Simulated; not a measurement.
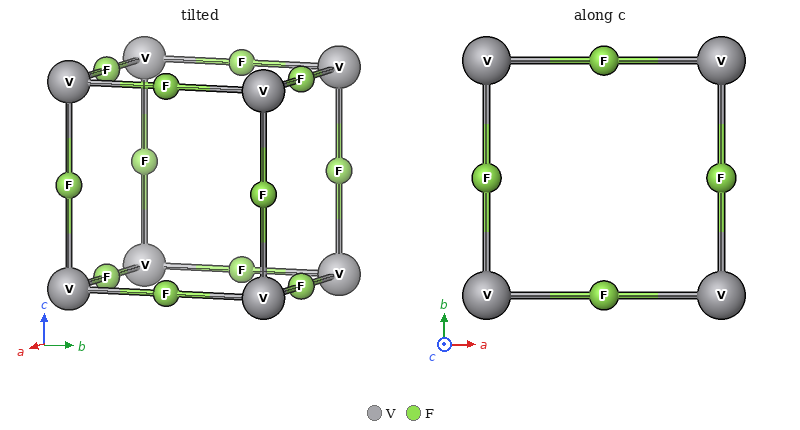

This ball-and-stick model is shown slightly off an axis and along the c axis. The parallelepiped is the conventional unit cell. Cell: a = 3.87 Å, b = 3.87 Å, c = 3.87 Å, α = 90.00°, β = 90.00°, γ = 90.00°.

The model is a generated cell, made by putting these elements into a known structure type (the compound may or may not exist in this form); its atoms and cell weren't optimised. It went into a calculation with the program.

### In words:

Chemical formula VF₃. It is primitive cubic, space group Pm-3m (No. 221). Type of structure: ReO₃ type. Cell content 1 V, 3 F; Z = 1. The neighbours of V are six F in an octahedral arrangement at about 1.9 Å. Each F has two V in a linear arrangement at about 1.9 Å. The bonds build a three-dimensional framework.

Setup: unnamed code, DFT, PAW plane waves, PBEsol+U; 420 eV cutoff, k-points about 0.27 Å⁻¹ apart, Fermi-Dirac smearing of 0.011 eV, U_eff = 4.74 eV on V d, collinear spins.

### Which atoms carry magnetic moments in this run, and how do they order?

The state reached is antiferromagnetic. Sizes: V 1.5 μB; net moment 0.0 μB in the run's cell of 8 atoms.

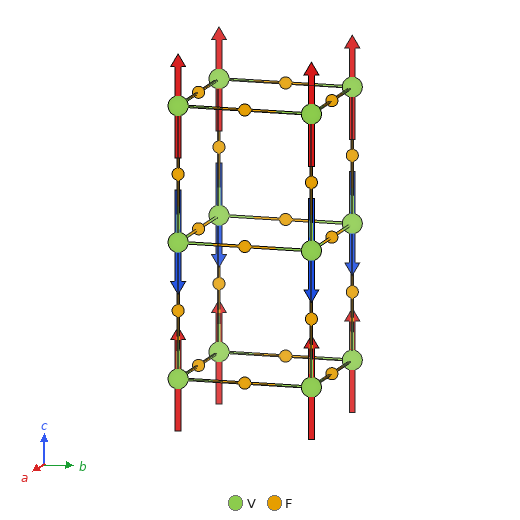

Site moments above 0.25 μB as arrows, small induced ones on non-metal atoms left out (red along the largest or up, blue against, purple across). The run's cell of 8 atoms is drawn, so axes and origin can differ from the first picture.

### Classify it as metallic or gapped, with the value.

A semiconductor at this level, with a gap of 2.33 eV on the k-mesh.

### What net charge does each kind of atom have (Bader)?

V +2.19 e; F -0.73 e.

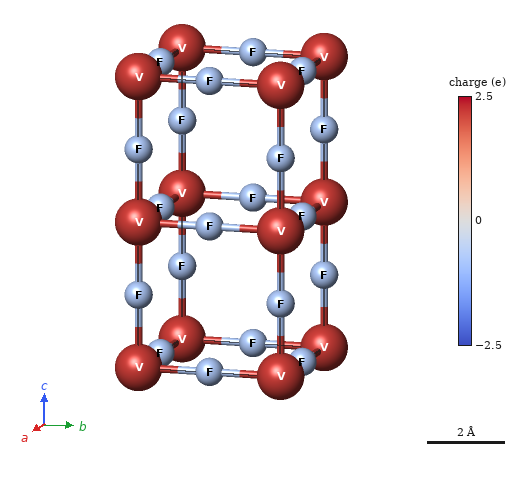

The atoms coloured by those charges. The run's cell of 8 atoms is drawn, so axes and origin can differ from the first picture.

### Do the forces and the stress vanish for this geometry?

No. The largest force is 0.01 eV/Å. The pressure is 2.1 GPa, so the cell would expand.

Run time: the run behind this (8 atoms in its input) took 80 s of wall time on one thread (processor not recorded). The program was a development build.
